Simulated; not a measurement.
InAs (space group F-43m, No. 216): the geometry relaxed with DFT, PBEsol, plane waves, PAW; the starting structure was generated, so it need not be a known form of this composition.

```cif
data_structure
_symmetry_space_group_name_H-M 'P 1'
_symmetry_Int_Tables_number 1
_cell_length_a 6.0899
_cell_length_b 6.0899
_cell_length_c 6.0899
_cell_angle_alpha 90.000
_cell_angle_beta 90.000
_cell_angle_gamma 90.000
_cell_volume 225.86
loop_
_atom_site_label
_atom_site_type_symbol
_atom_site_fract_x
_atom_site_fract_y
_atom_site_fract_z
_atom_site_occupancy
In1 In 0.00000 0.00000 0.00000 1
As1 As 0.25000 0.25000 0.75000 1
In2 In 0.00000 0.50000 0.50000 1
As2 As 0.25000 0.75000 0.25000 1
In3 In 0.50000 0.00000 0.50000 1
As3 As 0.75000 0.25000 0.25000 1
In4 In 0.50000 0.50000 0.00000 1
As4 As 0.75000 0.75000 0.75000 1
```

Describe the stacking along [111], naming the columns A, B, C as they first turn up.

In(A) – As(B) – In(B) – As(C) – In(C) – As(A) (six layers in 10.55 Å).

As layers alone: BCA, the cubic close-packed type.

In: three tetrahedral sites in each hexagonal cell.

Polytype symbol 3C, the symbol of a tetrahedral polytype (number of double layers in the repeat and lattice).

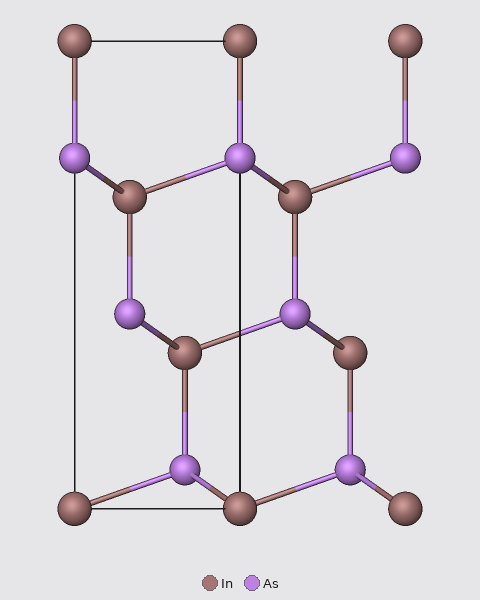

The picture looks along a close-packed row of the hexagonal mesh; [111] points upwards. Every atom sits on one of the three columns of the mesh; call them A, B, C in the order in which they first turn up. The box is the hexagonal cell of the face-centred cubic lattice. The sequence starts with the first layer at or above the cell's origin.

Time and hardware: the PBEsol relaxation behind this (2 atoms in its input) needed 2.7 s of wall time on 2 threads of AMD EPYC 7R13 (Zen 3), with a peak memory of 0.48 GiB. Launch command: `dft run input.yaml --threads 2 --pin off --max-ram 29491MiB --backend cpu --events-out ev --progress --plain --runs-dir out`. The host was shared, and the program was a development build.
